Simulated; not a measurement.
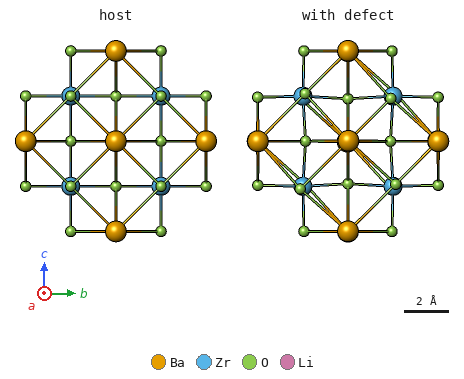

Left: perfect BaZrO$_{3}$. Right: the same region with one point defect, after relaxing the atoms in a supercell of 40 sites. Style: ball-and-stick. Shown: the atoms within 5.4 Å of one point, in a slice 4.2 Å thick across the line of sight, along the a axis.

These are results of DFT, PBEsol, PAW, plane waves, not measurements. Set-up: plane-wave cutoff 420 eV; k-point mesh 1 × 1 × 1; mesh shifted by (0.25, 0.25, 0.25); no spin polarisation. Fermi-Dirac smearing of 0.01 eV. A uniform background neutralises the charged cell. The axes drawn are those of the host's conventional cell.

Which defect is it?

An extra lithium atom is put between the host's atoms (an interstitial).

The charge state of the cell is +1.

How does the lattice respond?

The Li atom starts with 4 O at 2.09 to 2.10 Å, 2 Ba at 2.09 Å around its place and ends with 4 O at 1.97 Å. Of the host's atoms, a barium atom moves furthest from its site, by 0.34 Å.

Limits of the set-up: the periodic images lie only 8.4 Å apart, so the values are limited by the cell's size; the cell is charged, on a uniform background, and energies carry no finite-size correction.

Cost: the PBEsol relaxation behind this (41 atoms in its input) needed 3.7 s of wall time on one NVIDIA GB200 GPU, with 8 threads of Arm Neoverse V2. The command was `dft run in.yaml --threads 8 --pin off --max-ram 118750MiB --runs-dir r --events-out ev --progress --plain --backend cuda --devices 0, --max-vram 170GiB`. The machine was shared, so the time is rough. The program was a development build.
